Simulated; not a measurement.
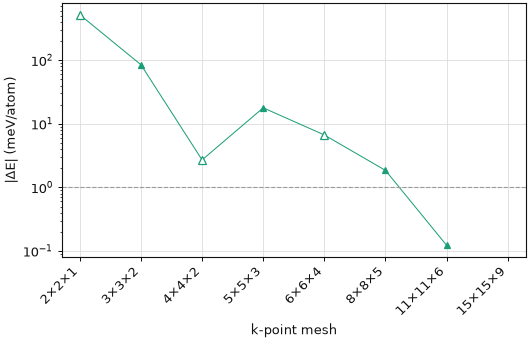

One cell, run at 8 values of the k-point mesh.
Lu (P6_3/mmc, 2 atoms in the cell); DFT, r2SCAN, plane waves (500 eV) with PAW, scalar-relativistic; Fermi–Dirac smearing of 0.1 eV.
ΔE is the free energy less its value at the densest setting, 15×15×9.
Dashed lines or grey bands mark the tolerance: 1 meV/atom.
On logarithmic panels, open markers lie below the reference value and filled ones above.

From which setting is the free energy converged to 1 meV/atom?

Answer. The free energy is within 1 meV/atom of the densest setting's value from 11×11×6 on. It is off by 520 meV/atom at 2×2×1, 18 meV/atom at 5×5×3 and 1.8 meV/atom at 8×8×5.

Cost: 8 timed runs behind this (inputs of 2 atoms) needed 1.4 to 21 s of wall time each (median 3.4 s), on 2 threads of Arm Neoverse V2. The hosts were shared, so the times are rough. The program was a development build.
